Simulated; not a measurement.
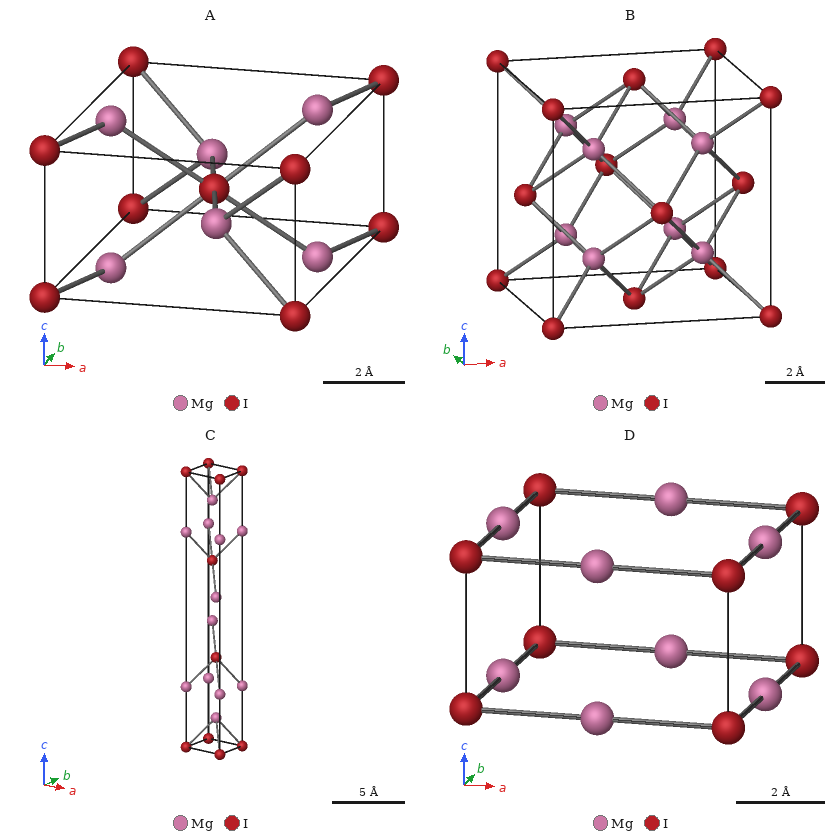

Four structures of Mg2I, each relaxed to rest (conventional cells in solid outline, small ones repeated, each panel with its own scale). Method: DFT PBE, scalar-relativistic, plane waves, PAW, without spin polarisation.

### Give the type and space group of each panel.

A: 6 atoms a cell on a primitive orthorhombic lattice, Pnnm; B: antifluorite, Fm-3m; C: 9 atoms a cell on a rhombohedral (trigonal R) lattice, R-3m; D: 3 atoms a cell on a primitive tetragonal lattice, P4/mmm.

### Which of these is lowest in energy, and how far above it do the others lie?

C, then A (+257 meV/atom), B (+504 meV/atom) and D (+549 meV/atom), energies at zero smearing.

### Collect the results in a table.

| panel | structure | E − E(lowest) (meV/atom) | volume (Å³/atom) | gap (eV) |
| --- | --- | --- | --- | --- |
| C | R-3m | 0 | 29.6 | metal |
| A | Pnnm | 257 | 34.5 | metal |
| B | Fm-3m | 504 | 37.1 | metal |
| D | P4/mmm | 549 | 46.4 | metal |

Some of these may be structure types tried for this composition rather than known phases, and the most stable form need not be among them. Gaps are taken on the k-mesh, the band path or extra points of each run.

Wall times: PBE single point (3 atoms), 43 s on one thread of Intel Xeon 6975P-C (Granite Rapids); PBE cell relaxation (3 runs, 3 to 6 atoms), 24 s to 3.1 min each on one thread of Arm Neoverse V2. Each time covers all that its run computed. The hosts were shared with other jobs. The program was a development build.
